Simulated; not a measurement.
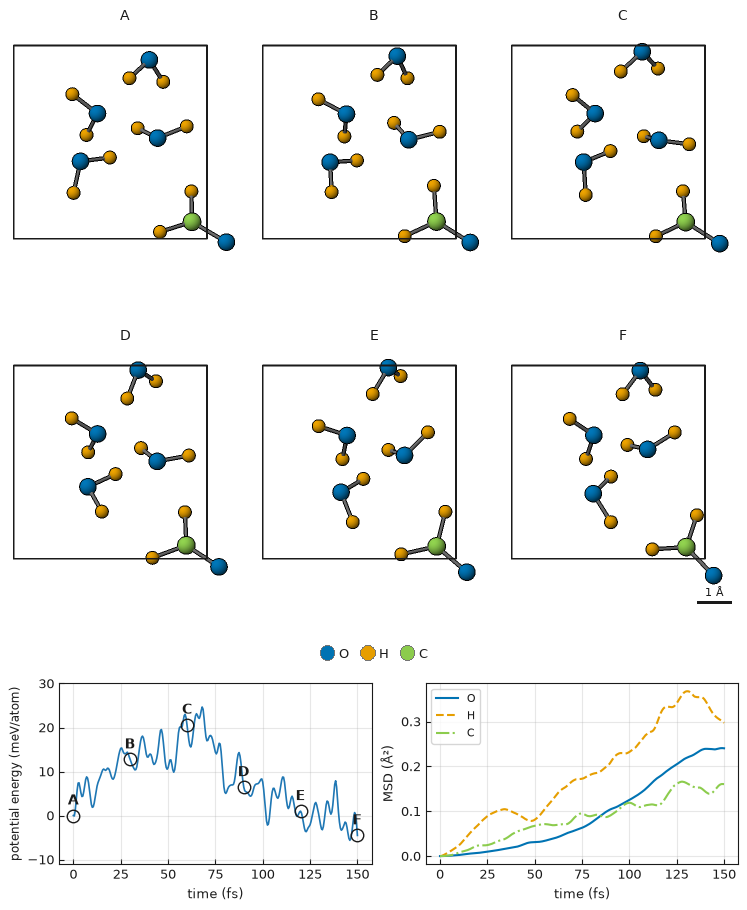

A Born-Oppenheimer molecular dynamics run of a periodic cell with 4 H2O + 1 H2CO at 0.851 g/cm³, 150 fs long. Frames (A at 0 fs, B at 30 fs, C at 60 fs, D at 90 fs, E at 120 fs, F at 150 fs) and the history of the run. Style: ball-and-stick. Shown: the simulation cell, along the a axis. Atoms that leave the cell re-enter on the other side.

These are results of DFT PBE-D3(BJ), scalar-relativistic, plane waves, PAW, not measurements. Settings: plane-wave cutoff 420 eV; k-point mesh 1 × 1 × 1; Fermi-Dirac smearing 0.02 eV; low-accuracy preset; Langevin thermostat (NVT); set temperature 250 K; time step 0.5 fs; friction 0.02 per fs.

### Describe the run.

Over the second half the temperature averages 237 K (spread ±28 K). The potential energy still changes at the end, so equilibrium isn't shown. The potential energy in the second half lies on average 3.6 meV per atom above the first frame. Root-mean-square distances from the starting positions over the second half, with the common drift of all atoms taken out: H 0.53 Å, O 0.40 Å, C 0.35 Å. The heavy atoms stay within a fraction of a molecule's size of their starting places; so short a run doesn't tell a liquid from a solid.

Limits of the set-up: the program's low-accuracy preset was used; the periodic images lie only 5.8 Å apart, so the values are limited by the cell's size.

The PBE-D3(BJ) dynamics run behind this (16 atoms in its input) took 4.1 min of wall time on one thread of Arm Neoverse V1, with a peak memory of 0.3 GiB. Launch command: `dft run input.yaml --threads 1 --pin off --max-ram 3072MiB --backend cpu --events-out ev --progress --plain --runs-dir out`. The host was shared with other jobs. The program was a development build.
